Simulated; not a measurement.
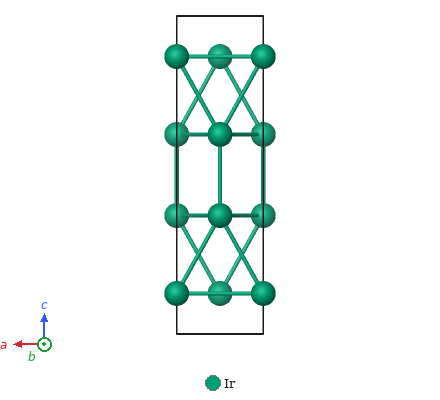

The structure, seen along [010]; the drawing may span several cells.

Given this structure, the geometry relaxed with the program, DFT PBE, scalar-relativistic, plane waves, PAW; the starting structure was generated, so it need not be a known form of this composition, written in its standard cell:

```
Ir
1.0
     2.68372    0.00000    0.00000
     0.00000    4.63712    0.00000
     0.00000    0.00000    9.86275
Ir
8
Direct
  0.50000 0.00000 0.37256
  0.00000 0.00000 0.12744
  0.50000 0.50000 0.87256
  0.00000 0.50000 0.62744
  0.00000 0.00000 0.87256
  0.50000 0.00000 0.62744
  0.00000 0.50000 0.37256
  0.50000 0.50000 0.12744
```

> Predict the [010] zone-axis pattern (200 kV, kinematic, B = 0.5 Å²).

The spots form a rectangular net whose two shortest vectors correspond to d = 4.93 Å and 1.34 Å, 90.0° apart. They are 0 0 2 (itself too weak to see) and -2 0 0. The pattern has symmetry 2mm. The lattice centring (F) removes all reflections that break h + k = 2n, h + l = 2n; reflections such as 0 0 2, 2 0 -2, 2 0 2 are allowed by the space group alone, but for these atoms absent or too weak to see.

Strongest reflections with d > 0.80 Å, one of each family (|F|² from tabulated Gaussian fits of the electron scattering factors, times a small damping for the curvature of the Ewald sphere):

```tsv
hkl	d (Å)	I (strongest = 100)
0 0 4	2.466	100
2 0 0	1.342	32
0 0 8	1.233	26
2 0 4	1.179	23
2 0 8	0.908	11
0 0 12	0.822	8
```

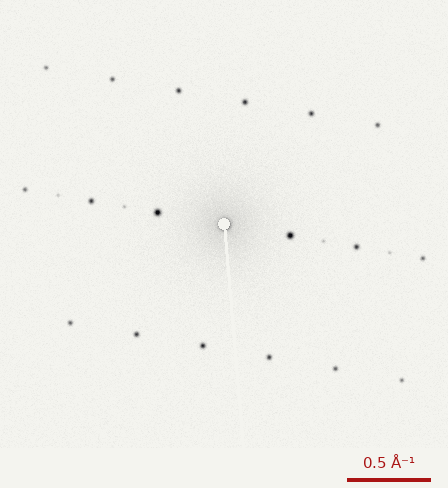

Calculated pattern, seen from the source side with [010] pointing towards the source.

Cost: the PBE cell relaxation behind this (2 atoms in its input) took 2.3 min of wall time on one thread (processor not recorded). The program was a development build.
